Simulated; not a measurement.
# Geometry relaxation, with input and output: SiC

System: SiC (P-6m2, 2 atoms in the cell).
Method: DFT PBE, scalar-relativistic, plane waves, PAW, no spin polarisation.

The structure was made by a generator, so it may or may not be a known phase.

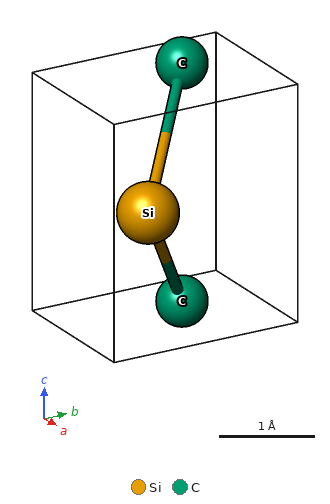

Figure 1. The starting structure (ball-and-stick view of the cell of the calculation, seen slightly off an axis).

## Summary

- outcome: converged
- space group (tolerance 0.01 Å): P-6m2 (187)
- electrons treated: 8
- free energy: −884.5534 eV
- Fermi energy: 12.512 eV
- gap on the k-point mesh: none (metallic)
- pressure: 0.01 GPa
- final volume: 18.26 Å³
- largest force (length of the vector) at the end: under 0.001 eV/Å
- final cell: a = 2.863 Å, b = 2.863 Å, c = 2.571 Å, α = 90.00°, β = 90.00°, γ = 120.00°
- hardware: 1 thread of Intel Xeon @ 2.70GHz, 189 GiB of memory available, shared host
- wall time: 73 s
- peak memory: 0.51 GiB

## Input file
```yaml
crystal:
  lattice:
    - [2.8647527706, 0.0, 0.0]
    - [-1.4323763853, 2.4809486749, 0.0]
    - [0.0, 0.0, 2.5581540255]
  atoms:
    - { symbol: Si, position: [0.6666666667, 0.3333333333, 0.5] }
    - { symbol: C, position: [0.3333333333, 0.6666666667, 0.0] }
basis:
  ecutwfc: 420
kpoints:
  mp_grid: { grid: [24, 24, 22] }
hamiltonian:
  xc: pbe
scf:
  occupations: { method: gaussian, width: 0.1 }
output:
  forces: true
  stress: true
  eigenvalues: true
  write_density: true
  write_potential: true
  elf: true
  volumetric_format: npy
relax:
  adjacent_minimum: "off"
  f_tol: 0.01
  max_steps: 80
  cell: { stress_tol: 0.05 }
```

Command:
```bash
dft run input.yaml --threads 1 --pin off --max-ram 2560MiB --backend cpu --events-out ev --progress --plain --runs-dir out
```

## The program's output
```
Engine: dft, x86_64-unknown-linux-gnu
Pseudopotentials: kind: paw
Pseudopotential: Si, paw, valence charge 4, recommended cutoff 420 eV (normal), Si.paw
Pseudopotential: C, paw, valence charge 4, recommended cutoff 420 eV (normal), C.paw
Functional definition: PBE
  parameter kappa = 0.804
  parameter beta = 0.06672455060314922
  exchange = pbe_x(kappa = kappa, mu = beta*pi^2/3)
  correlation = pbe_c(beta = beta)
Crystal: 2 atoms, lattice volume = 18.182 Å³
Basis set: ecut = 420 eV, 369 PW (Γ), exchange–correlation on 40×40×36 points (8 copies of the dense FFT grid, shifted against one another)
Bands: 8, of which v1, the nominal top of the filled ones, is band 4 counted from 1 (3 counted from 0)
Symmetry: 12 space group operations
Space group: P-6m2 (ITA 187), of the structure as read, at distance tolerance 2.6e-5 Å
k-points: 732 of 12672 (time reversal used)
Non-local potential: Si, projectors of the file, l = 0: 2, l = 1: 2, l = 2: 2
Non-local potential: C, projectors of the file, l = 0: 2, l = 1: 2, l = 2: 1
PAW form: soft (Blöchl's): semilocal exchange-correlation on the pseudo side does not see the compensation charge
PAW one-centre angular grid: Si, 110 points (default); XC on 64 Gauss nodes
PAW one-centre angular grid: C, 110 points (default); XC on 64 Gauss nodes
Initial density: superposition of atomic densities (neutral atoms: chi_scale 0, normalization atom), corrected by the library's trained network
Initial wavefunctions: pseudopotential atomic-orbital guess
Functional: x = pbe(κ = 0.804, μ = 0.2195149727645171), c = pbe(β = 0.06672455060314922)
SCF iter   1: F=—  HF=-884.557148 eV  |F-HF|=—  |Δ(HF+E_count)|=         —  Δρ=1.12e-2  dr2=1.94e-2  ethr=1.77e-3  ⟨swp⟩=5.1  Hψ=44521  notcnv=0
preconditioner: auto → none  [metal: Δε(μ)=0.036 eV  Ē_g=13.636 eV  σ=0.100 eV  W_gap=0.20  n_scr=0 (ndim 8)  ℏωp=24.6 eV  f_vac=0.000  D(μ)=0.51/eV (n_scr^D=0)]
SCF iter   2: F=—  HF=-884.552887 eV  |F-HF|=—  |Δ(HF+E_count)|=   4.26e-3  Δρ=4.62e-3  dr2=2.39e-3  ethr=2.42e-4  ⟨swp⟩=1.2  Hψ=11899  notcnv=0  defer=1
SCF iter   3: F=—  HF=-884.552489 eV  |F-HF|=—  |Δ(HF+E_count)|=   3.98e-4  Δρ=1.96e-3  dr2=2.99e-4  ethr=2.99e-5  ⟨swp⟩=2.2  Hψ=8355  notcnv=0  defer=1
SCF iter   4: F=—  HF=-884.552531 eV  |F-HF|=—  |Δ(HF+E_count)|=   4.20e-5  Δρ=7.07e-4  dr2=3.62e-5  ethr=3.74e-6  ⟨swp⟩=1.0  Hψ=5746  notcnv=0  defer=1
SCF iter   5: F=—  HF=-884.552546 eV  |F-HF|=—  |Δ(HF+E_count)|=   1.47e-5  Δρ=1.18e-4  dr2=9.63e-7  ethr=4.52e-7  ⟨swp⟩=1.9  Hψ=7843  notcnv=0  defer=1
SCF iter   6: F=-884.552546 eV  HF=-884.552546 eV  |F-HF|=6.21e-9  |Δ(HF+E_count)|=   3.96e-7  Δρ=1.06e-5  dr2=6.29e-9  ethr=1.25e-9  ⟨swp⟩=9.3  Hψ=41157  notcnv=0
SCF 1 converged in 6 iterations: F = -884.552546 eV  dr2 = 6.29e-9
  greatest PAW one-centre occupation: 0.671 electrons in one spin orbital (limit 2), on the C atom at site 1 (counted from 0), in its partial waves of l = 0
relax step   1: F+E_penalty+E_count = -884.55254617 eV  Δ(F+E_penalty+E_count) = +0.000e0 eV  max|allowed force component| = 3.701e-17 eV/Å  Δτ_max = 0.0000 Å  P = +1.018 GPa  Ω = 18.182 Å³  (6 SCF iters, dr2 threshold 1.00e-7 eV, accepted)
Crystal: 2 atoms, lattice volume = 18.203 Å³
Initial density: handed on by an earlier stage of this run
Initial wavefunctions: those handed on with the density
iter 1 solved again at ethr=1.64e-6 eV; its pass at ethr=3.10e-3 eV (dr2=1.31e-4 eV) is discarded
SCF iter   1: F=—  HF=-884.553293 eV  |F-HF|=—  |Δ(HF+E_count)|=         —  Δρ=9.36e-4  dr2=1.24e-4  ethr=1.64e-6  ⟨swp⟩=2.4  Hψ=47834  notcnv=0
preconditioner: auto → none  [metal: Δε(μ)=0.018 eV  Ē_g=13.646 eV  σ=0.100 eV  W_gap=0.10  n_scr=0 (ndim 8)  ℏωp=24.6 eV  f_vac=0.000  D(μ)=0.51/eV (n_scr^D=0)]
SCF iter   2: F=—  HF=-884.553269 eV  |F-HF|=—  |Δ(HF+E_count)|=   2.39e-5  Δρ=3.77e-4  dr2=1.50e-5  ethr=1.55e-6  ⟨swp⟩=2.1  Hψ=8477  notcnv=0
SCF iter   3: F=—  HF=-884.553266 eV  |F-HF|=—  |Δ(HF+E_count)|=   2.52e-6  Δρ=1.59e-4  dr2=2.48e-6  ethr=1.88e-7  ⟨swp⟩=2.2  Hψ=8255  notcnv=0
SCF iter   4: F=-884.553266 eV  HF=-884.553266 eV  |F-HF|=1.84e-9  |Δ(HF+E_count)|=   2.15e-7  Δρ=2.89e-5  dr2=7.16e-8  ethr=2.50e-9  ⟨swp⟩=6.2  Hψ=31349  notcnv=0
SCF 2 converged in 4 iterations: F = -884.553266 eV  dr2 = 7.16e-8
relax step   2: F+E_penalty+E_count = -884.55326599 eV  Δ(F+E_penalty+E_count) = -7.198e-4 eV  max|allowed force component| = 5.921e-16 eV/Å  Δτ_max = 0.0000 Å  P = +0.580 GPa  Ω = 18.203 Å³  energy of the carried Pulay correction = -2.691e-5 eV  (4 SCF iters, dr2 threshold 2.00e-7 eV, accepted)
Crystal: 2 atoms, lattice volume = 18.250 Å³
iter 1 solved again at ethr=8.29e-7 eV; its pass at ethr=3.10e-3 eV (dr2=6.63e-5 eV) is discarded
SCF iter   1: F=—  HF=-884.553297 eV  |F-HF|=—  |Δ(HF+E_count)|=         —  Δρ=5.41e-4  dr2=6.58e-5  ethr=8.29e-7  ⟨swp⟩=1.0  Hψ=44479  notcnv=0
preconditioner: auto → none  [metal: Δε(μ)=0.004 eV  Ē_g=13.619 eV  σ=0.100 eV  W_gap=0.02  n_scr=0 (ndim 8)  ℏωp=24.6 eV  f_vac=0.000  D(μ)=0.51/eV (n_scr^D=0)]
SCF iter   2: F=—  HF=-884.553286 eV  |F-HF|=—  |Δ(HF+E_count)|=   1.05e-5  Δρ=1.88e-4  dr2=6.71e-6  ethr=8.22e-7  ⟨swp⟩=2.3  Hψ=8359  notcnv=0
SCF iter   3: F=-884.553284 eV  HF=-884.553284 eV  |F-HF|=4.01e-8  |Δ(HF+E_count)|=   2.03e-6  Δρ=4.06e-5  dr2=1.95e-7  ethr=2.50e-9  ⟨swp⟩=6.4  Hψ=33492  notcnv=0
SCF 3 converged in 3 iterations: F = -884.553284 eV  dr2 = 1.95e-7
relax step   3: F+E_penalty+E_count = -884.55328430 eV  Δ(F+E_penalty+E_count) = -1.832e-5 eV  max|allowed force component| = 2.591e-16 eV/Å  Δτ_max = 0.0000 Å  P = +0.059 GPa  Ω = 18.250 Å³  energy of the carried Pulay correction = -1.020e-4 eV  (3 SCF iters, dr2 threshold 2.00e-7 eV, accepted)
Crystal: 2 atoms, lattice volume = 18.255 Å³
iter 1 solved again at ethr=1.64e-8 eV; its pass at ethr=3.10e-3 eV (dr2=1.31e-6 eV) is discarded
SCF iter   1: F=—  HF=-884.553270 eV  |F-HF|=—  |Δ(HF+E_count)|=         —  Δρ=7.96e-5  dr2=1.30e-6  ethr=1.64e-8  ⟨swp⟩=1.0  Hψ=44469  notcnv=0
preconditioner: auto → none  [metal: Δε(μ)=0.003 eV  Ē_g=13.618 eV  σ=0.100 eV  W_gap=0.02  n_scr=0 (ndim 8)  ℏωp=24.6 eV  f_vac=0.000  D(μ)=0.51/eV (n_scr^D=0)]
SCF iter   2: F=—  HF=-884.553277 eV  |F-HF|=—  |Δ(HF+E_count)|=   6.19e-6  Δρ=3.40e-5  dr2=1.49e-7  ethr=1.62e-8  ⟨swp⟩=2.6  Hψ=8700  notcnv=0
SCF iter   3: F=—  HF=-884.553277 eV  |F-HF|=—  |Δ(HF+E_count)|=   3.10e-8  Δρ=1.47e-5  dr2=2.61e-8  ethr=1.87e-9  ⟨swp⟩=2.2  Hψ=8292  notcnv=0
SCF iter   4: F=-884.553277 eV  HF=-884.553277 eV  |F-HF|=4.19e-10  |Δ(HF+E_count)|=   1.19e-9  Δρ=6.29e-6  dr2=4.98e-9  ethr=1.23e-10  ⟨swp⟩=6.6  Hψ=24116  notcnv=0
SCF 4 converged in 4 iterations: F = -884.553277 eV  dr2 = 4.98e-9
relax step   4: F+E_penalty+E_count = -884.55327656 eV  Δ(F+E_penalty+E_count) = +7.739e-6 eV  max|allowed force component| = 6.291e-16 eV/Å  Δτ_max = 0.0000 Å  P = -0.001 GPa  Ω = 18.255 Å³  energy of the carried Pulay correction = -1.108e-4 eV  (4 SCF iters, dr2 threshold 9.81e-9 eV, accepted)
Initial wavefunctions: pseudopotential atomic-orbital guess (no wavefunctions were taken with the density)
iter 1 solved again at ethr=2.04e-8 eV; its pass at ethr=3.10e-3 eV (dr2=1.63e-6 eV) is discarded
SCF iter   1: F=—  HF=-884.553388 eV  |F-HF|=—  |Δ(HF+E_count)|=         —  Δρ=2.05e-5  dr2=1.23e-8  ethr=2.04e-8  ⟨swp⟩=3.0  Hψ=61927  notcnv=0
preconditioner: auto → none  [metal: Δε(μ)=0.002 eV  Ē_g=13.618 eV  σ=0.100 eV  W_gap=0.01  n_scr=0 (ndim 8)  ℏωp=24.6 eV  f_vac=0.000  D(μ)=0.51/eV (n_scr^D=0)]
SCF iter   2: F=—  HF=-884.553395 eV  |F-HF|=—  |Δ(HF+E_count)|=   6.50e-6  Δρ=1.01e-5  dr2=3.13e-9  ethr=1.54e-10  ⟨swp⟩=2.0  Hψ=8722  notcnv=0
SCF iter   3: F=—  HF=-884.553395 eV  |F-HF|=—  |Δ(HF+E_count)|=   7.95e-9  Δρ=1.95e-6  dr2=6.55e-10  ethr=3.91e-11  ⟨swp⟩=2.8  Hψ=9096  notcnv=0
SCF iter   4: F=—  HF=-884.553395 eV  |F-HF|=—  |Δ(HF+E_count)|=  1.04e-10  Δρ=4.76e-7  dr2=2.52e-11  ethr=8.18e-12  ⟨swp⟩=2.5  Hψ=8468  notcnv=0
SCF iter   5: F=-884.553395 eV  HF=-884.553395 eV  |F-HF|=1.71e-12  |Δ(HF+E_count)|=  7.96e-13  Δρ=2.58e-7  dr2=5.98e-12  ethr=1.00e-12  ⟨swp⟩=5.0  Hψ=20170  notcnv=0
SCF 5 converged in 5 iterations: F = -884.553395 eV  dr2 = 5.98e-12
relax step   5: F+E_penalty+E_count = -884.55339467 eV  Δ(F+E_penalty+E_count) = -1.181e-4 eV  max|allowed force component| = 5.921e-16 eV/Å  Δτ_max = 0.0000 Å  P = +0.008 GPa  Ω = 18.255 Å³  stress off target by 2.04e-2 GPa  SCF on the basis re-selected at this cell (its energy is not comparable with the rows above)  (5 SCF iters)
```

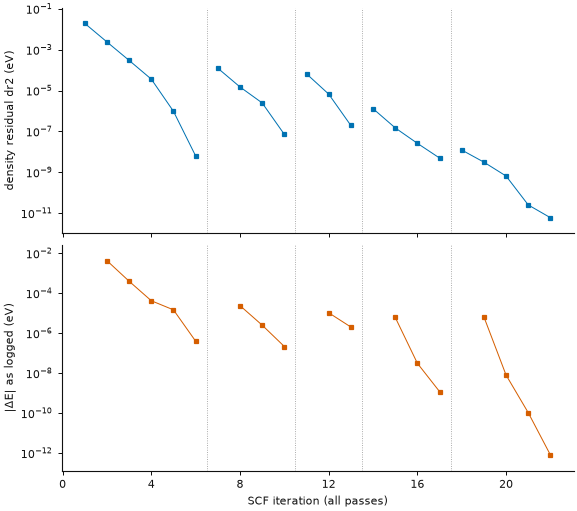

Figure 2. Convergence of the self-consistent field: density residual dr2 and size of the energy change against the SCF iteration. The dotted lines part the SCF passes of the relaxation: geometry steps, rejected trials and re-solves on a re-selected basis. The 5 passes take 3 to 6 iterations each, 22 in all.

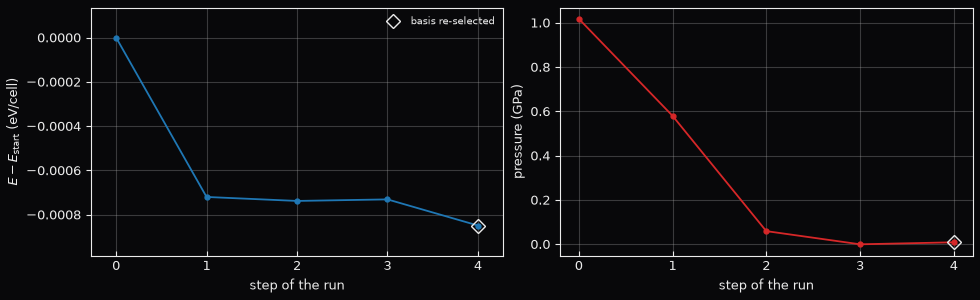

Figure 3. Progress of the relaxation, step by step (the first geometry is step 0 here and step 1 in the log).

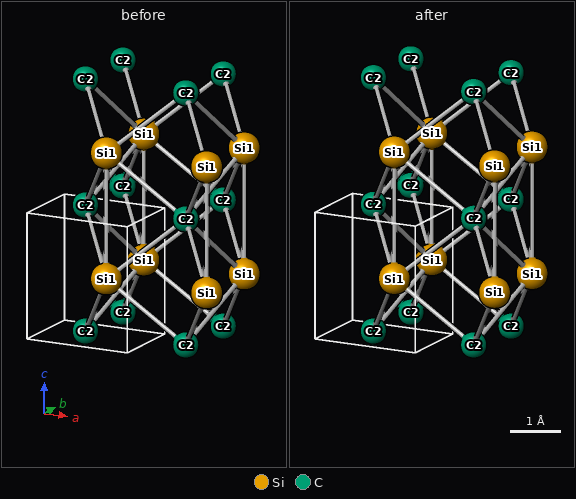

Figure 4. Before (left) and after (right) the relaxation, at one scale (ball-and-stick view of the cell of the calculation, repeated 2 × 2 × 2, seen slightly off an axis). The atoms keep their places relative to the cell (all moves are under 0.005 Å). Cell: a = b 2.865 → 2.863 Å (−0.1 %), c 2.558 → 2.571 Å (+0.5 %). Volume +0.4 %. Among the contacts that change: Si1–Si1 2.558 → 2.571 Å. The space group stays P-6m2 (No. 187). Over 3 geometry steps the energy falls by 0.7 meV per cell of the calculation. All forces vanish by symmetry, so only the cell relaxes. Pressure: 1.02 GPa at the start and 0.01 GPa at the end. A last SCF at the same geometry on a re-selected plane-wave basis shifts the energy by −0.1 meV per cell of the calculation. (Atoms are counted from 1 in the order of the input.)

```
basis re-selected at this cell: Δ(F+E_penalty+E_count) = -1.181e-4 eV, ΔP = +0.009 GPa vs the last step (what re-selecting the basis moved, of the pressure what is left beyond the Pulay correction that the steps carried, after the strain that the cell walked since its last selection, with what the two solves' SCF thresholds leave and, on support functions, any second-order correction that the steps lacked; it is no measure of the basis error at this ecutwfc). This SCF's stress stands 2.04e-2 GPa from its target on what of the cell is left free (relax.cell.stress_tol is 5.00e-2 GPa) and its largest allowed force component is 5.92e-16 eV/Å (relax.f_tol is 1.00e-2 eV/Å): within both
SCF converged after 5 iterations
Free energy (F): -884.553395 eV
Harris-Foulkes:  -884.553395 eV  (|F-HF|=1.71e-12)
Internal energy: -884.550832 eV  (E = F + TS)
E sigma→0 (E₀):  -884.552113 eV
Entropy (-TS):   -0.002563 eV (-1.281 meV/atom)
Fermi energy:    12.512433 eV
--- Per-component energies (eV) ---
  E_band       = 45.825769
  E_kinetic    = 133.532448
  E_local      = -62.084490  (includes V_loc(G=0)·N_el)
  E_nonlocal   = 50.878919
  E_hartree    = 20.392307
  E_xc         = -105.259111
  E_vxc        = -109.168580  (∫ρ·V_xc dr)
  E_paw        = -611.067276  (= ΣΔE_a)
  E_vpaw       = -8.117156  (= ΣTr[D̂ρ^β])
  E_aug_tail   = 0.000011  (compensation charges beyond the density's cutoff)
  E_ewald      = -310.943641
  E_smearing   = -0.002563  (= −TS)
  E_closure    = 0.000000  (closes the sum)
  Σ components = -884.553395   (vs F -884.553395, Δ=0.00e0)
--- Forces (eV/Å), atoms counted from 1 ---
  atom   1  Si     0.00000000    -0.00000000     0.00000000
  atom   2  C      0.00000000     0.00000000     0.00000000
  max |Σ_I F_I| component: 1.48e-16 eV/Å
--- Stress (GPa, compression-positive) ---
        0.002542       0.000000       0.000000
        0.000000       0.002542       0.000000
        0.000000       0.000000       0.020390
  P = ⅓ Tr σ = 0.0085 GPa (0.085 kbar)
--- Band table (eV; the first three rows and the last of 732) ---
  k-point 0: bands = ["-5.0255", "11.6866", "11.6866", "11.7941", "16.4406", "18.2442", "19.1607", "19.1607"]
  k-point 1: bands = ["-4.9838", "11.3846", "11.7172", "11.7172", "16.6587", "18.4601", "19.1988", "19.1988"]
  k-point 2: bands = ["-4.8587", "10.4136", "11.8084", "11.8084", "17.0287", "19.1169", "19.3131", "19.3131"]
  k-point 731: bands = ["3.7965", "5.3612", "5.9123", "8.5793", "10.3163", "10.9024", "23.4591", "26.1593"]
--- Relaxed structure (4 steps of the walk, 4 accepted, 1 SCFs on fresh bases) ---
  F+E_penalty+E_count = -884.55339467 eV   max|allowed force component| = 5.921e-16 eV/Å   (the final SCF, on the basis selected at the relaxed cell)
  cell:  # Å, volume = 18.2553 Å³
    - [2.8632124286758325, 2.2380982698150948e-33, 0.0]
    - [-1.4316062143379162, 2.479614699664611, 0.0]
    - [0.0, 0.0, 2.5712906565509224]
  atoms:
    - { symbol: Si, position: [0.6666666666666665, 0.3333333333333333, 0.5] }
    - { symbol: C, position: [0.33333333333333326, 0.6666666666666666, 0.0] }
```

## Trajectory as extended XYZ (Å, eV, eV/Å), 5 frames, from step=1 to step=5
```
2
Lattice="2.8648 0.0000 0.0000 -1.4324 2.4809 0.0000 0.0000 0.0000 2.5582" Properties=species:S:1:pos:R:3:forces:R:3 step=1 energy=-884.55255 pressure_GPa=1.02
Si    1.4324    0.8270    1.2791    0.0000   0.0000   0.0000
C     0.0000    1.6540    0.0000    0.0000   0.0000   0.0000
2
Lattice="2.8603 0.0000 0.0000 -1.4301 2.4771 0.0000 0.0000 0.0000 2.5692" Properties=species:S:1:pos:R:3:forces:R:3 step=2 energy=-884.55327 pressure_GPa=0.58
Si    1.4301    0.8257    1.2846    0.0000   0.0000   0.0000
C     0.0000    1.6514    0.0000    0.0000   0.0000   0.0000
2
Lattice="2.8629 0.0000 0.0000 -1.4314 2.4793 0.0000 0.0000 0.0000 2.5711" Properties=species:S:1:pos:R:3:forces:R:3 step=3 energy=-884.55328 pressure_GPa=0.06
Si    1.4314    0.8264    1.2856    0.0000   0.0000   0.0000
C     0.0000    1.6529    0.0000    0.0000   0.0000   0.0000
2
Lattice="2.8632 0.0000 0.0000 -1.4316 2.4796 0.0000 0.0000 0.0000 2.5713" Properties=species:S:1:pos:R:3:forces:R:3 step=4 energy=-884.55328 pressure_GPa=-0.00
Si    1.4316    0.8265    1.2856    0.0000   0.0000   0.0000
C     0.0000    1.6531    0.0000    0.0000   0.0000   0.0000
2
Lattice="2.8632 0.0000 0.0000 -1.4316 2.4796 0.0000 0.0000 0.0000 2.5713" Properties=species:S:1:pos:R:3:forces:R:3 step=5 energy=-884.55340 pressure_GPa=0.01
Si    1.4316    0.8265    1.2856    0.0000   0.0000   0.0000
C     0.0000    1.6531    0.0000    0.0000   0.0000   0.0000
```

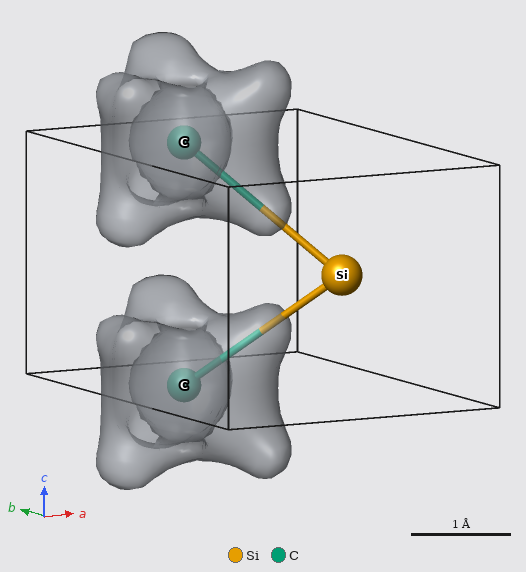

Figure 5. Isosurface of the electron localisation function at 0.7 (grey), seen at an oblique angle. Only the valence region is drawn (cores and ρ < 0.01 e/Å³ removed). Sticks mark near contacts. The outline is the cell set on symmetry axes. Along the contacts the grid gives the following. Si–C (2.09 Å): the ELF peaks at about 0.85 between the atoms, which marks a covalent bond. Si–Si (2.57 Å): the ELF is about 0.25 at the midpoint. Core electrons are frozen (PAW), so the fields are smoothed inside the atomic spheres.

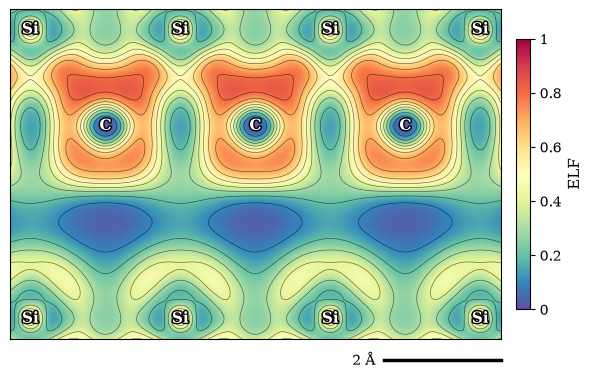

Figure 6. Electron localisation function on the (110) plane of the conventional cell. Atoms in the plane: Si and C. Si–C (2.09 Å): the ELF peaks at about 0.85 between the atoms, which marks a covalent bond. Si–Si (2.57 Å): the ELF is about 0.25 at the midpoint.
